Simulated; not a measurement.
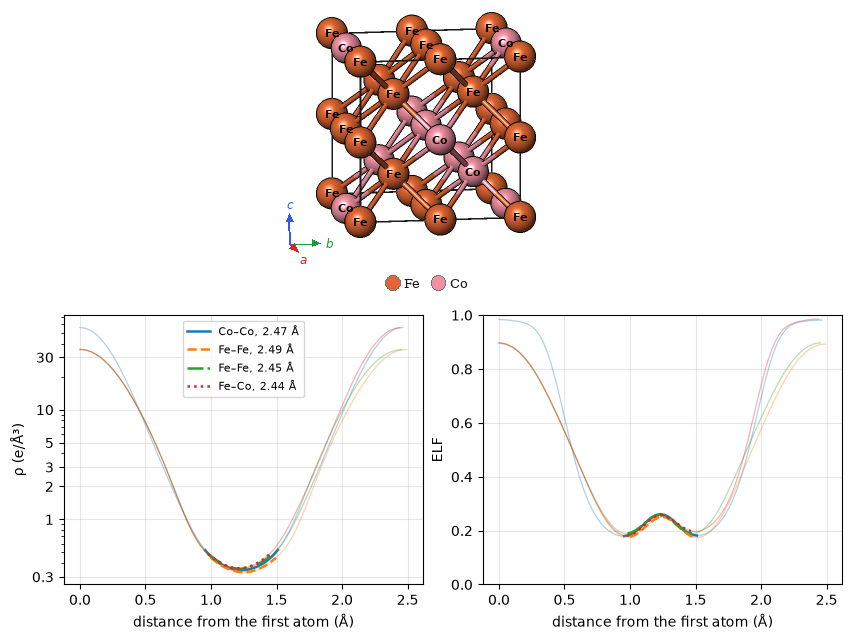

The picture shows: Fe$_{5}$Co$_{3}$. Valence pseudo-density and electron localisation function along straight lines between neighbouring atoms. Thin, pale parts lie inside the atomic spheres. The structure is drawn too.

Space group P1; a generated structure, not necessarily the stable one; spin-polarised.

Method: DFT PBE, scalar-relativistic, plane waves, PAW.

In a PAW calculation such maps are meaningful between the atoms, not at the nuclei.

The calculation's input:

```
crystal:
  lattice:
    - [5.70556735, 0.0, 0.0]
    - [0.0, 5.70556735, 0.0]
    - [0.0, 0.0, 5.70556735]
  atoms:
    - { symbol: Fe, position: [0.0, 0.0, 0.0], spin: 2.88 }
    - { symbol: Fe, position: [0.5, 0.0, 0.0], spin: 2.89 }
    - { symbol: Co, position: [0.0, 0.5, 0.0], spin: 2.08 }
    - { symbol: Fe, position: [0.0, 0.0, 0.5], spin: 2.9 }
    - { symbol: Fe, position: [0.25, 0.25, 0.25], spin: 2.87 }
    - { symbol: Fe, position: [0.5, 0.5, 0.0], spin: 2.88 }
    - { symbol: Co, position: [0.5, 0.0, 0.5], spin: 2.07 }
    - { symbol: Fe, position: [0.75, 0.25, 0.25], spin: 2.88 }
    - { symbol: Fe, position: [0.0, 0.5, 0.5], spin: 2.89 }
    - { symbol: Fe, position: [0.25, 0.75, 0.25], spin: 2.86 }
    - { symbol: Fe, position: [0.25, 0.25, 0.75], spin: 2.86 }
    - { symbol: Co, position: [0.5, 0.5, 0.5], spin: 2.08 }
    - { symbol: Co, position: [0.75, 0.75, 0.25], spin: 2.08 }
    - { symbol: Co, position: [0.75, 0.25, 0.75], spin: 2.08 }
    - { symbol: Fe, position: [0.25, 0.75, 0.75], spin: 2.89 }
    - { symbol: Co, position: [0.75, 0.75, 0.75], spin: 2.07 }
basis:
  ecutwfc: 420
kpoints:
  mp_grid: { grid: [6, 6, 6] }
hamiltonian:
  xc: pbe
scf:
  occupations: { method: gaussian, width: 0.1 }
output:
  forces: true
  stress: true
  eigenvalues: true
  populations: true
  write_density: true
  write_potential: true
  elf: true
  volumetric_format: npy
magnetization:
  spin_polarized: true
relax:
  adjacent_minimum: "off"
  f_tol: 0.005
  max_steps: 80
  cell: { stress_tol: 0.05 }
```

Run with:

```sh
dft run input.yaml --threads 8 --pin off --max-ram 22528MiB --backend cpu --events-out ev --progress --plain --runs-dir out
```

Below, planes, directions and counts refer to the conventional cell (a = 5.68 Å, b = 5.69 Å, c = 5.71 Å, α = 90.04°, β = 90.02°, γ = 90.05°).

The fields are those of the relaxed geometry.

**What can be read from the curves?**

Co–Co (2.47 Å): ρ is about 0.34 e/Å³ halfway; the ELF is about 0.25 at the midpoint: no shared electron pair shows on this line.
Fe–Fe (2.49 Å): ρ at the midpoint is about 0.33 e/Å³; the ELF is about 0.25 at the midpoint: no localised pair shows between them.
Fe–Fe (2.45 Å): ρ at the midpoint is about 0.35 e/Å³; the ELF is about 0.25 at the midpoint; no shared electron pair shows on this line.
Fe–Co (2.44 Å): ρ is about 0.36 e/Å³ halfway; the ELF is about 0.25 at the midpoint: no shared electron pair shows on this line.

Time and hardware: the PBE cell relaxation behind this (16 atoms in its input) took 13 min of wall time on 8 threads of Intel Xeon 6975P-C (Granite Rapids), with a peak memory of 5.6 GiB. The host was shared, and the program was a development build.
